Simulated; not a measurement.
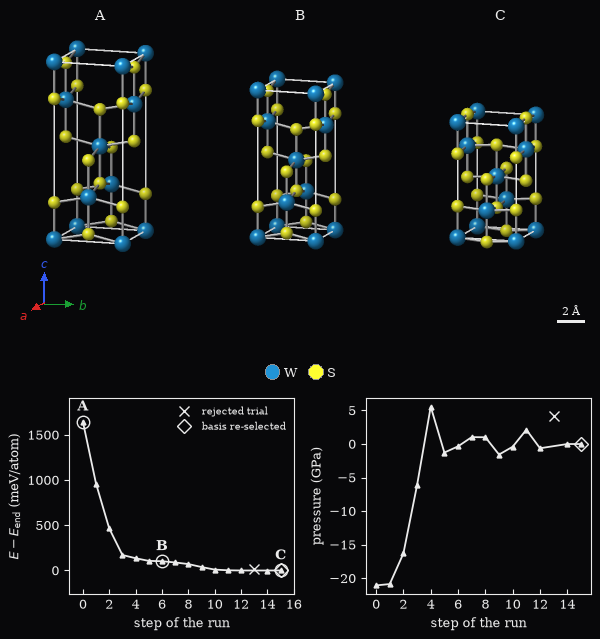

Frames of a relaxation of a crystal of WS₂ (built on the anatase type), marked on the history of the run. The picture is a ball-and-stick view of the conventional cell (2 times the calculation's cell), seen slightly off an axis. Lengths and directions refer to the drawn axes.

All numbers below come from DFT, PBEsol, plane waves, PAW. (plane-wave cutoff 420 eV; k-point mesh 6 × 6 × 6; occupations fermi dirac; smearing width 0.03 eV; no spin polarisation; cell and atoms relaxed; force threshold 0.01 eV/Å; at most 120 steps)

**Describe the path.**

The largest moves relative to the cell, 0.57 Å, are those of S atoms. W stays in place. The drawn cell changes as follows: a = b 5.501 → 4.715 Å (−14.3 %), c 13.808 → 8.959 Å (−35.1 %); the volume changes by −52.3 %. Some distances before and after: S–W 2.811 → 2.366 Å, S–W 2.872 → 2.438 Å. Among the angles between lasting bonds that change: W–S–W 101.9° → 85.2°, S–W–S 78.1° → 94.8°, S–W–S 101.9° → 85.2°. The space group stays I4_1/amd (No. 141). Over 13 accepted moves (15 points after the start) the energy falls by 1647 meV per atom. The largest force component goes from 1.6 to 0.00043 eV/Å. The pressure goes from −21.06 to −0.01 GPa. The line search rejected the trial step at point 13 of the run, counted from 0. The SCF was repeated once at an unchanged geometry on a basis and grid sized afresh for the cell, which shifted the energy by 0.6 meV per atom at most. Energy changes below include the shifts from bases selected anew. From step 0 to 6: volume −40.6 %, energy −1545 meV per atom. From step 6 to 15: S atoms move most (0.57 Å), volume −19.8 %, energy −102 meV per atom.

```tsv
step	E − E(0), meV/atom	largest force component, eV/Å	pressure, GPa	volume, Å³/atom	note
0	0.00	1.5645	-21.06	34.825	
1	-687.94	1.3328	-20.86	30.266	
2	-1182.53	0.4168	-16.30	26.489	
3	-1476.42	0.6463	-6.14	22.638	
4	-1512.06	0.3606	5.55	19.888	
5	-1541.51	0.1012	-1.28	20.979	
6	-1545.07	0.1249	-0.36	20.700	
7	-1559.09	0.3615	1.02	19.825	
8	-1576.57	0.5997	1.00	18.970	
9	-1609.47	0.3703	-1.58	18.295	
10	-1637.88	0.3391	-0.41	17.255	
11	-1645.58	0.0335	2.12	16.247	
12	-1647.68	0.0303	-0.64	16.635	
13	-1626.01	0.3440	4.18	17.003	rejected
14	-1647.84	0.0009	-0.01	16.596	
15	-1647.20	0.0004	-0.01	16.596	same geometry, new basis
```

The PBEsol relaxation behind this (6 atoms in its input) took 3.6 min on 2 threads of Intel Xeon at 2.5 GHz (Skylake/Cascade Lake), with a peak memory of 0.64 GiB. Launch command: `dft run input.yaml --threads 2 --pin off --max-ram 2211MiB --backend cpu --events-out ev --progress --plain --runs-dir out`. The host was shared with other jobs. The program was a development build.
